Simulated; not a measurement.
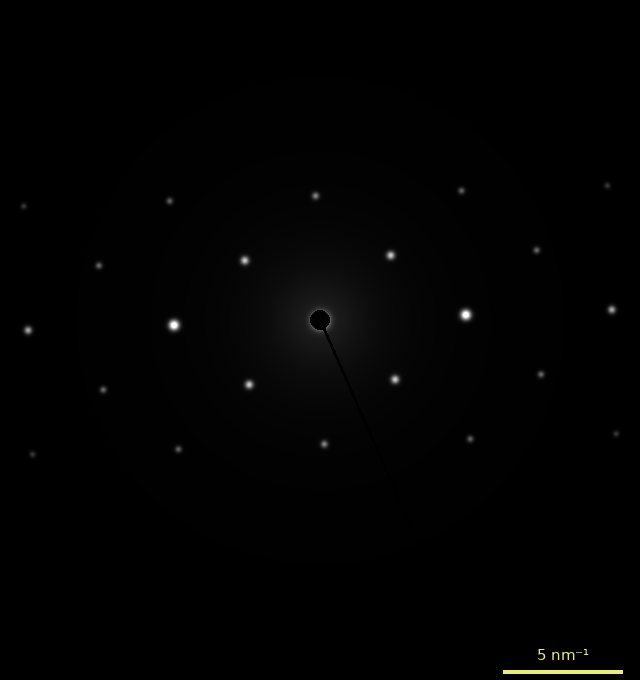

The pattern is a kinematic simulation for 80 kV electrons (no multiple scattering; isotropic B = 0.5 Å²).

Phase: MgO, space group P6_3mc (No. 186), a = 3.25 Å, c = 10.40 Å (hexagonal axes). Structure: the geometry relaxed with DFT r2SCAN, scalar-relativistic, plane waves, PAW; the starting structure was generated, so it need not be a known form of this composition.

Q: Which low-index zone axis gives this pattern?

A: The spots form a centred rectangular net with both shortest vectors at d = 2.47 Å, 80.8° apart. They index as 0 1 -2 and -1 1 2, so the zone axis is [421] (or an equivalent direction of <421>).

Q: Which reflections of this zone are missing, and why?

A: Reflections such as 1 1 -6, 2 -1 -6, 2 0 -8 are allowed by the space group alone, but for these atoms absent or too weak to see.

Q: List the strongest reflections.

A: Strongest reflections with d > 0.80 Å, one of each family (|F|² from tabulated Gaussian fits of the electron scattering factors, times a small damping for the curvature of the Ewald sphere):

```csv
hkl,d (Å),I (strongest = 100)
1 -2 0,1.623,100
1 -1 -2,2.473,21
2 -4 0,0.812,12
1 0 -4,1.909,5
2 -3 -2,1.041,2
2 -2 -4,1.237,2
```

Cost: a run of the r2SCAN cell relaxation behind this (8 atoms in its input) took 2 min of wall time on one thread of Arm Neoverse V1, with a peak memory of 0.51 GiB. Command: `dft run input.yaml --threads 1 --pin off --max-ram 2560MiB --backend cpu --events-out ev --progress --plain --runs-dir out`. The host was shared with other jobs. The program was a development build.
